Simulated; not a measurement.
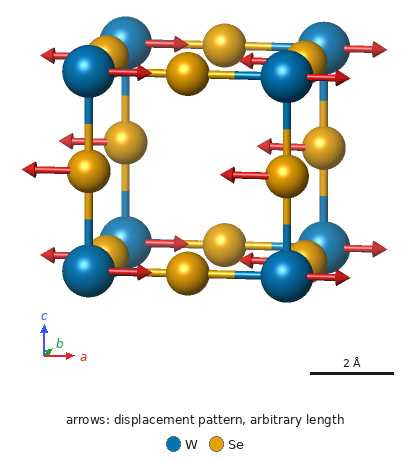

Normal modes of crystalline WSe$_{3}$ (a generated structure), space group Pm-3m (No. 221), at the zone centre. The optical levels lie at 42i (×3), 42 (×3), 243 (×3) cm⁻¹. One mode is drawn. The red arrows give the relative displacements of the atoms. Style: ball-and-stick. Shown: the cell of the calculation, slightly off an axis.

Method: DFT PBEsol, scalar-relativistic, plane waves, PAW. Settings: plane-wave cutoff 420 eV; k-point mesh 10 × 10 × 10; occupations fermi dirac; smearing width 0.15 eV; no spin polarisation.

The frequencies depend somewhat on the k-mesh and the smearing.

Which of these frequencies is the drawn mode's?

The level at 42i cm⁻¹. This is the T₁u mode (triply degenerate; one member of the set is drawn), the lowest optical level, infrared-active by symmetry. All motion is along a; it mainly bends the Se–W bonds; the kinetic energy is shared as Se 54 %, W 46 %. In this calculation the crystal has no gap, so free carriers would screen its infrared response. The frequency is imaginary, so the structure is unstable against this distortion. Freezing in the drawn pattern lowers the space group from Pm-3m to P4mm (No. 99).

The PBEsol phonon run behind this took 15 min (wall time) on 4 threads of Intel Xeon at 2.5 GHz (Skylake/Cascade Lake), with a peak memory of 2.4 GiB. The command was `dft run input.yaml --threads 4 --pin off --max-ram 12288MiB --backend cpu --events-out ev --progress --plain --runs-dir out`. The host was shared, so the time is rough. The program was a development build.
